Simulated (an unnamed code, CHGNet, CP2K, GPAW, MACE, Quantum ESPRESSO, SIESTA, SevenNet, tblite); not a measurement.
**Generalised stacking fault on (111) (shuffle set) of a GaAs-GaSb solid solution (48 atoms) in CP2K**

How do the settings of CP2K change the result for generalised stacking fault on (111) (shuffle set) of a GaAs-GaSb solid solution (48 atoms)? A plane-wave run serves as the yardstick.

Method: the method is named at each step, in CP2K 2026.2.

## 1. The structure

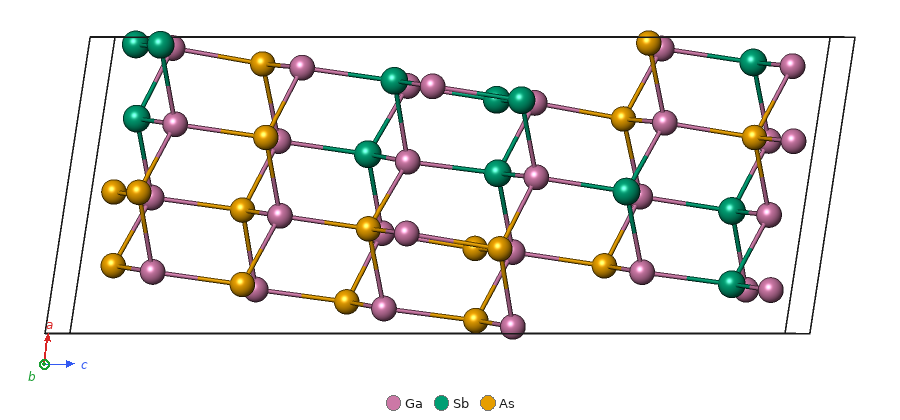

Start, viewed from the side, with the c axis across the page; gallium pink, antimony teal, arsenic orange. Some periodic images of atoms are drawn too.

The cell holds 48 atoms: 24 Ga, 10 Sb and 14 As. Cell: a = 8.267 Å, b = 7.159 Å, c = 20.485 Å, α = 90.0°, β = 81.3°, γ = 90.0°. Zinc-blende GaAs lattice (a = 5.8453 Å, the value set for the mixture), cell with z along [111], 2 x 1 x 2 periods; the third cell vector is tilted by 0.750 of 1/2[1-10] and lengthened by 0 Å, so the cell holds one fault (shuffle set); displaced by a Gaussian of 0.01 Å; 10 of 24 As sites given to Sb at random (lattice constant by Vegard's rule between GaAs and GaSb). Then every atom was moved at random, 0.02 Å r.m.s. a Cartesian component. The structure's axis is c.

The yardstick, on the same geometry:

```
method                 : Kohn-Sham DFT, PBE, SSSP efficiency 1.3.0 pseudopotentials, plane waves (Quantum ESPRESSO 7.5); sssp-pbe-1.3.0-efficiency, cutoffs 60/480 Ry, Γ point
r.m.s. force component : 0.6676 eV/Å
longest force          : 2.354 eV/Å
pressure               : 4.9 GPa
time                   : 13 min on 4 MPI ranks of Arm Neoverse V1, shared host
CPU time               : 52 min
```

## 2. PBE, DZVP-MOLOPT-SR, 800/60 Ry, diagonalisation

Method: Kohn-Sham DFT, PBE, GTH-PBE pseudopotentials, Gaussian and plane waves, DZVP-MOLOPT-SR-GTH, diagonalisation.

input.inp

```
&GLOBAL
  PROJECT cell
  RUN_TYPE ENERGY_FORCE
  PRINT_LEVEL LOW
&END GLOBAL
&FORCE_EVAL
  METHOD QS
  STRESS_TENSOR ANALYTICAL
  &DFT
    BASIS_SET_FILE_NAME BASIS_MOLOPT
    POTENTIAL_FILE_NAME GTH_POTENTIALS
    &MGRID
      CUTOFF 800
      REL_CUTOFF 60
      NGRIDS 5
    &END MGRID
    &QS
      EPS_DEFAULT 1.0E-12
    &END QS
    &SCF
      SCF_GUESS ATOMIC
      EPS_SCF 1.0E-06
      MAX_SCF 200
      ADDED_MOS 33
      &DIAGONALIZATION
        ALGORITHM STANDARD
      &END DIAGONALIZATION
      &SMEAR ON
        METHOD FERMI_DIRAC
        ELECTRONIC_TEMPERATURE [K] 580
      &END SMEAR
      &MIXING
        METHOD BROYDEN_MIXING
        ALPHA 0.15
        NBROYDEN 8
      &END MIXING
      &PRINT
        &RESTART OFF
        &END RESTART
      &END PRINT
    &END SCF
    &XC
      &XC_FUNCTIONAL PBE
      &END XC_FUNCTIONAL
    &END XC
    &PRINT
      &MULLIKEN ON
      &END MULLIKEN
      &HIRSHFELD ON
        SHAPE_FUNCTION DENSITY
      &END HIRSHFELD
      &MO ON
        EIGENVALUES T
        OCCUPATION_NUMBERS T
        MO_INDEX_RANGE 205 228
        &EACH
          QS_SCF 0
        &END EACH
        ADD_LAST NUMERIC
      &END MO
    &END PRINT
  &END DFT
  &SUBSYS
    &CELL
      A 8.26650 0.00000 0.00000
      B 0.00000 7.15900 0.00000
      C 3.09994 0.00000 20.24871
    &END CELL
    &COORD
      Ga 6.21267 3.55545 18.98074
      Sb 6.18960 3.58057 1.27526
      Ga 6.16577 5.91534 2.12713
      As 6.18494 5.95135 4.65903
      Ga 10.36274 3.59833 18.99936
      As 2.08646 3.55623 1.24732
      Ga 2.05012 5.91240 2.12551
      As 2.08110 6.00082 4.62541
      Ga 4.12638 0.01947 18.99754
      As 4.14321 7.14891 1.29673
      Ga 4.11852 2.39268 2.12247
      As 4.15712 2.39454 4.66247
      Ga 4.12669 4.74627 5.48801
      As 4.14253 4.72530 7.96625
      Ga 6.20153 1.19534 5.47525
      Sb 6.21959 1.13864 7.97880
      Ga 6.15144 3.58501 8.86792
      Sb 6.21213 3.53225 11.38585
      Ga 6.23082 5.99087 12.22394
      Sb 6.22014 5.97633 14.75139
      Ga 8.27535 7.14454 19.00139
      Sb 8.25261 0.01360 1.27810
      Ga 8.27709 2.40141 2.07246
      As 8.22092 2.40141 4.60516
      Ga 8.25356 4.76653 5.47444
      Sb 8.28250 4.75644 8.05332
      Ga 2.06501 1.18159 5.47120
      As 2.10870 1.20128 8.01039
      Ga 2.05083 3.61930 8.82783
      As 2.10879 3.59203 11.39273
      Ga 2.06247 5.99344 12.20471
      As 10.36040 5.93674 14.74693
      Ga 4.14359 0.01997 8.79989
      As 4.11626 0.02463 11.41136
      Ga 4.14410 2.35187 12.23468
      As 4.15300 2.38924 14.79715
      Ga 4.10657 4.78744 15.62836
      Sb 4.15325 4.76167 18.13576
      Ga 6.20324 1.21896 15.60264
      Sb 6.19706 1.18474 18.17463
      Ga 8.26091 7.14361 8.89830
      Sb 8.25589 0.01919 11.38443
      Ga 8.29972 2.37571 12.21341
      As 8.23330 2.38037 14.70725
      Ga 8.27226 4.76295 15.63018
      As 8.24591 4.78099 18.14062
      Ga 10.32773 1.18460 15.57895
      Sb 10.33157 1.15518 18.14021
    &END COORD
    &KIND Ga
      BASIS_SET DZVP-MOLOPT-SR-GTH-q13
      POTENTIAL GTH-PBE-q13
    &END KIND
    &KIND Sb
      BASIS_SET DZVP-MOLOPT-SR-GTH-q5
      POTENTIAL GTH-PBE-q5
    &END KIND
    &KIND As
      BASIS_SET DZVP-MOLOPT-SR-GTH-q5
      POTENTIAL GTH-PBE-q5
    &END KIND
  &END SUBSYS
  &PRINT
    &FORCES ON
    &END FORCES
    &STRESS_TENSOR ON
    &END STRESS_TENSOR
  &END PRINT
&END FORCE_EVAL
```

On the command line:

```
OMP_NUM_THREADS=2 cp2k.psmp -i input.inp > output.txt
```

Numbers of over 12 decimals in the logs are rounded to 6 here.

What it wrote:

```text
CP2K| version string:                                       CP2K version 2026.2
 CP2K| Input file name                                                 input.inp
 GLOBAL| Basis set file name                                        BASIS_MOLOPT
 GLOBAL| Potential file name                                      GTH_POTENTIALS
 GLOBAL| Run type                                                   ENERGY_FORCE
 GLOBAL| Total number of message passing processes                             1
 GLOBAL| Number of threads for this process                                    2
 TOTAL NUMBERS AND MAXIMUM NUMBERS
  Total number of            - Atomic kinds:                                   3
                             - Atoms:                                         48
                             - Shell sets:                                    48
                             - Shells:                                       288
                             - Primitive Cartesian functions:                250
                             - Cartesian basis functions:                   1056
                             - Spherical basis functions:                    912
  Maximum angular momentum of- Orbital basis functions:                        3
                             - Local part of the GTH pseudopotential:          0
                             - Non-local part of the GTH pseudopotential:      4
 SCF PARAMETERS         Density guess:                                    ATOMIC
                        max_scf:                                             200
                        eps_scf:                                        1.00E-06
                        added MOs                                        33    0
                        Mixing method:                            BROYDEN_MIXING
                                                charge density mixing in g-space
                        Smear method:                                FERMI_DIRAC
                        Electronic temperature [K]:                        580.0
                        Electronic temperature [a.u.]:                  1.84E-03
                        Accuracy threshold:                             1.00E-10
 Extrapolation method: initial_guess
 Number of electrons:                                                        432
 Number of occupied orbitals:                                                216
 Number of molecular orbitals:                                               249
 Number of orbital functions:                                                912
 Number of independent orbital functions:                                    912
 SCF WAVEFUNCTION OPTIMIZATION
  Step     Update method      Convergence         Total energy    Change
     1 NoMix/Diag. 0.15E+00     1.16769421     -1936.2861238163 -1.94E+03
     2 Broy./Diag. 0.15E+00     0.04948109     -1934.2201819637  2.07E+00
     3 Broy./Diag. 0.15E+00     0.17268777     -1933.4811195863  7.39E-01
     4 Broy./Diag. 0.15E+00     0.03606842     -1933.1342232012  3.47E-01
[...]
16 Broy./Diag. 0.15E+00     0.00000363     -1933.5915898425 -3.96E-05
    17 Broy./Diag. 0.15E+00     0.00000040     -1933.5916096309 -1.98E-05
  *** SCF run converged in    17 steps ***
  Electronic density on regular grids:       -431.9999999925        0.0000000075
  Core density on regular grids:              431.9999999994       -0.0000000006
  Total charge density on r-space grids:        0.0000000068
  Total charge density g-space grids:           0.0000000068
  Overlap energy of the core charge distribution:               2.76597e-07
  Self energy of the core charge distribution:              -2644.457217
  Core Hamiltonian energy:                                    770.829043
  Hartree energy:                                             221.530514
  Exchange-correlation energy:                               -281.488428
  Electronic entropic energy:                                  -0.00552142
  Fermi energy:                                                 0.162148
  Total energy:                                             -1933.591610
  Total energy (extrapolated to T->0):                      -1933.588849
 MO| EIGENVALUES AND OCCUPATION NUMBERS
 MO|
 MO|  Index      Eigenvalue [a.u.]        Eigenvalue [eV]             Occupation
 MO|    205               0.119242               3.244739               2.000000
 MO|    206               0.121058               3.294158               2.000000
 MO|    207               0.121761               3.313295               2.000000
[...]
MO|    227               0.207300               5.640908               0.000000
 MO|    228               0.213463               5.808617               0.000000
 MO| Sum:                                                             432.000000
 MO| E(Fermi):            0.162148 a.u.          4.412270 eV
 !-----------------------------------------------------------------------------!
                     Mulliken Population Analysis
 #  Atom  Element  Kind  Atomic population                           Net charge
       1     Ga       1         13.086009                             -0.086009
       2     Sb       2          4.640073                              0.359927
       3     Ga       1         13.031960                             -0.031960
[...]
47     Ga       1         12.899462                              0.100538
      48     Sb       2          4.621275                              0.378725
 # Total charge                            432.000000                  0.000000
 !-----------------------------------------------------------------------------!
 !-----------------------------------------------------------------------------!
                           Hirshfeld Charges
  #Atom  Element  Kind  Ref Charge     Population                    Net charge
      1       Ga     1      13.000         12.884                         0.116
      2       Sb     2       5.000          5.052                        -0.052
      3       Ga     1      13.000         12.895                         0.105
[...]
47       Ga     1      13.000         12.875                         0.125
     48       Sb     2       5.000          5.045                        -0.045
  Total Charge                                                           -0.000
 !-----------------------------------------------------------------------------!
 ENERGY| Total FORCE_EVAL ( QS ) energy [hartree]          -1933.591609
 FORCES| Atomic forces [hartree/bohr]
 FORCES|   Atom     x               y               z               |f|
 FORCES|      1  7.51900767E-03  8.36159083E-03  2.33809658E-02   2.59445802E-02
 FORCES|      2  1.18842980E-02  3.04400231E-03 -2.61927313E-02   2.89233757E-02
 FORCES|      3 -1.43129841E-02  1.32813389E-02  2.32214618E-02   3.03396072E-02
[...]
FORCES|     47 -3.28805730E-03 -4.71563960E-03 -1.85775610E-02   1.94467054E-02
 FORCES|     48 -5.60309760E-03  1.66203740E-02 -6.64810469E-03   1.87571008E-02
 FORCES| Sum    -2.54520365E-03  8.37658002E-04  3.73765199E-03
 FORCES| Total atomic force                                       4.59888845E-03
 STRESS| Analytical stress tensor [bar]
 STRESS|                        x                   y                   z
 STRESS|      x        1.19993972675E+05  -1.78343381906E+03   1.34511904807E+04
 STRESS|      y       -1.78343381906E+03   2.02254382437E+04  -3.98783364942E+03
 STRESS|      z        1.34511904807E+04  -3.98783364942E+03   3.11259694481E+04
 STRESS| 1/3 Trace                                             5.71151267888E+04
```

Banners, paths, timers and routine set-up lines are dropped from the logs unmarked, and long logs keep their key lines alone; longer cuts are marked.

Against the reference:

- r.m.s. force component: 0.6832 eV/Å
- r.m.s. difference of force components: 28.95 meV/Å
- longest difference of force vectors: 98 meV/Å
- force difference over r.m.s. force: 4.336 %
- slope of forces against the reference's: 1.023
- correlation of force components: 0.9993
- pressure: 5.712 GPa
- pressure difference: 0.8115 GPa

Length of the force difference by element (eV/Å):

| element | atoms | mean | most |
| --- | --- | --- | --- |
| As | 14 | 0.017 | 0.032 |
| Ga | 24 | 0.064 | 0.098 |
| Sb | 10 | 0.024 | 0.034 |

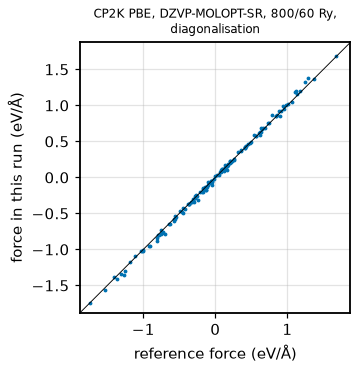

Force components against those of the reference; the line marks equality.

The surroundings of Ga29, which bears the longest force, nearest first, numbered as they follow in the input and with coordinates relative to it.

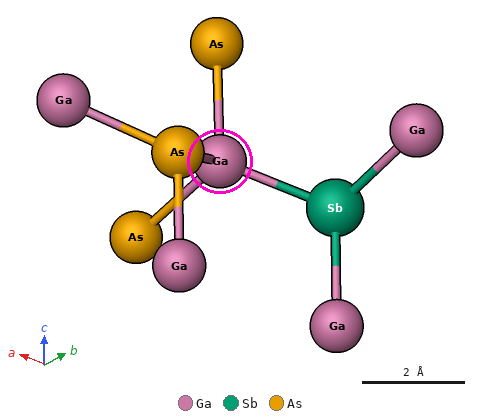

The atoms of the table, within 4.1 Å (arrows a, b, c point along x, y, z); some may hide others; the central atom is ringed.

| atom | x | y | z | distance (Å) | bonds | Hirshfeld charge (e) | Fx | Fy | Fz (eV/Å) |
| --- | --- | --- | --- | --- | --- | --- | --- | --- | --- |
| Ga29 | 0.00 | 0.00 | 0.00 | 0.00 | 4 | 0.13 | 1.68 | -1.41 | 0.99 |
| Sb26 | -2.03 | 1.14 | -0.77 | 2.46 | 4 | -0.04 | -0.78 | 0.50 | -0.65 |
| As14 | 2.09 | 1.11 | -0.86 | 2.52 | 4 | -0.17 | -0.37 | 0.76 | 0.15 |
| As28 | 0.06 | -2.42 | -0.82 | 2.55 | 4 | -0.17 | -0.49 | 0.26 | -0.14 |
| As30 | 0.06 | -0.03 | 2.56 | 2.57 | 4 | -0.17 | -0.10 | 0.17 | -0.29 |
| Ga41 | -2.06 | 3.52 | 0.07 | 4.08 | 4 | 0.09 | 1.37 | 0.36 | -0.78 |
| Ga13 | 2.08 | 1.13 | -3.34 | 4.09 | 4 | 0.14 | -0.10 | -0.07 | -0.05 |
| Ga17 | 4.10 | -0.03 | 0.04 | 4.10 | 4 | 0.09 | -0.55 | -0.20 | -0.46 |
| Ga25 | -2.06 | 1.15 | -3.35 | 4.10 | 4 | 0.13 | 0.09 | -0.20 | -0.88 |

Forces lie 4.3 % from the reference's.

The difference per atom is largest on Ga (0.064 eV/Å on average, against 0.024 on Sb).

## 3. PBE, SZV-MOLOPT-SR, 800/60 Ry, diagonalisation

Method: Kohn-Sham DFT, PBE, GTH-PBE pseudopotentials, Gaussian and plane waves, SZV-MOLOPT-SR-GTH, diagonalisation.

Edit input.inp of step 2 so:

```diff
@@ -23,3 +23,3 @@
       MAX_SCF 200
-      ADDED_MOS 33
+      ADDED_MOS 24
       &DIAGONALIZATION
@@ -69,6 +69,31 @@
     &COORD
-[... 48 atom lines left out: the same atoms as in the first run ...]
+      SCALED
+      Ga 0.40003 0.49664 0.93738
+      Sb 0.72514 0.50015 0.06298
+      Ga 0.70648 0.82628 0.10505
+      As 0.66191 0.83131 0.23009
+      Ga 0.90172 0.50263 0.93830
+      As 0.22930 0.49675 0.06160
+      Ga 0.20864 0.82587 0.10497
+      As 0.16609 0.83822 0.22843
+      Ga 0.14734 0.00272 0.93821
+      As 0.47719 0.99859 0.06404
+      Ga 0.45891 0.33422 0.10482
+      As 0.41654 0.33448 0.23026
+      Ga 0.39757 0.66298 0.27103
+      As 0.35359 0.66005 0.39342
+      Ga 0.64880 0.16697 0.27040
+      Sb 0.60462 0.15905 0.39404
+      Ga 0.57991 0.50077 0.43795
+      Sb 0.54062 0.49340 0.56230
+      Ga 0.52736 0.83683 0.60369
+      Sb 0.47926 0.83480 0.72851
+[... 24 atom lines left out ...]
+      Ga 0.71123 0.66531 0.77191
+      As 0.66155 0.66783 0.89589
+      Ga 0.96083 0.16547 0.76938
+      Sb 0.91386 0.16136 0.89587
     &END COORD
     &KIND Ga
-      BASIS_SET DZVP-MOLOPT-SR-GTH-q13
+      BASIS_SET SZV-MOLOPT-SR-GTH-q13
       POTENTIAL GTH-PBE-q13
@@ -76,3 +101,3 @@
     &KIND Sb
-      BASIS_SET DZVP-MOLOPT-SR-GTH-q5
+      BASIS_SET SZV-MOLOPT-SR-GTH-q5
       POTENTIAL GTH-PBE-q5
@@ -80,3 +105,3 @@
     &KIND As
-      BASIS_SET DZVP-MOLOPT-SR-GTH-q5
+      BASIS_SET SZV-MOLOPT-SR-GTH-q5
       POTENTIAL GTH-PBE-q5
```

On the command line:

```
OMP_NUM_THREADS=1 cp2k.psmp -i input.inp > output.txt
```

What it wrote:

```text
CP2K| version string:                                       CP2K version 2026.2
 CP2K| Input file name                                                 input.inp
 GLOBAL| Basis set file name                                        BASIS_MOLOPT
 GLOBAL| Potential file name                                      GTH_POTENTIALS
 GLOBAL| Run type                                                   ENERGY_FORCE
 GLOBAL| Total number of message passing processes                             1
 GLOBAL| Number of threads for this process                                    1
[... lines left out ...]
                        Smear method:                                FERMI_DIRAC
[... lines left out ...]
 Number of electrons:                                                        432
[... lines left out ...]
  Step     Update method    Convergence         Total energy    Change
[... lines left out ...]
  *** SCF run converged in    19 steps ***
[... lines left out ...]
  Fermi energy:                                                 0.181039
  Total energy:                                             -1932.953362
  Total energy (extrapolated to T->0):                      -1932.952126
[... lines left out ...]
 MO| E(Fermi):            0.181039 a.u.          4.926317 eV
[... lines left out ...]
     48       Sb     2       5.000          5.040                        -0.040
  Total Charge                                                           -0.000
 !-----------------------------------------------------------------------------!
 ENERGY| Total FORCE_EVAL ( QS ) energy [hartree]          -1932.953351
 FORCES| Atomic forces [hartree/bohr]
 FORCES|   Atom     x               y               z               |f|
 FORCES|      1  1.27879643E-03  8.06094524E-03  2.75557555E-02   2.87390644E-02
 FORCES|      2  1.94143373E-02  3.60261646E-03 -3.05463264E-02   3.63727012E-02
 FORCES|      3 -1.44768150E-02  1.41851794E-02  2.66906685E-02   3.35140160E-02
[...]
FORCES|     47 -4.57595644E-03 -5.86370688E-03 -1.52189167E-02   1.69392403E-02
 FORCES|     48 -4.94006433E-03  2.15613289E-02 -1.32257308E-02   2.57723707E-02
 FORCES| Sum    -2.54378907E-03  8.33665334E-04  3.73596761E-03
 FORCES| Total atomic force                                       4.59601074E-03
 STRESS| Analytical stress tensor [bar]
 STRESS|                        x                   y                   z
 STRESS|      x        1.23736569288E+05  -2.91142794658E+03   1.98553297012E+04
 STRESS|      y       -2.91142794658E+03   3.02188028254E+04  -7.73764419972E+03
 STRESS|      z        1.98553297012E+04  -7.73764419972E+03   4.69171182662E+04
 STRESS| 1/3 Trace                                             6.69574967931E+04
```

Against the reference:

| Quantity | Value |
| --- | --- |
| r.m.s. force component | 0.7928 eV/Å |
| r.m.s. difference of force components | 175.3 meV/Å |
| longest difference of force vectors | 564.4 meV/Å |
| force difference over r.m.s. force | 26.26 % |
| slope of forces against the reference's | 1.171 |
| correlation of force components | 0.9858 |
| pressure | 6.696 GPa |
| pressure difference | 1.796 GPa |

This is a coarse setting, run to see what it loses.

Against the first run (4.3 %), the force difference from the reference is 26 %, with 312 basis functions against 912: the smaller basis costs accuracy.

(Part 1 of 4 ends here.)

[Also dropped from logs without a mark: logging warnings of Python, and SIESTA's first energy breakdown and zero terms.]

[Logs are printed without paths, hosts, clocks, repeated set-up lines and the standing remarks that a program may print on its own settings, such as how far it seeks lower states.]

[Hosts, paths, dates, database ids (printed as entryN), source tags and the programs' standing remarks are cut or masked in the printed files.]
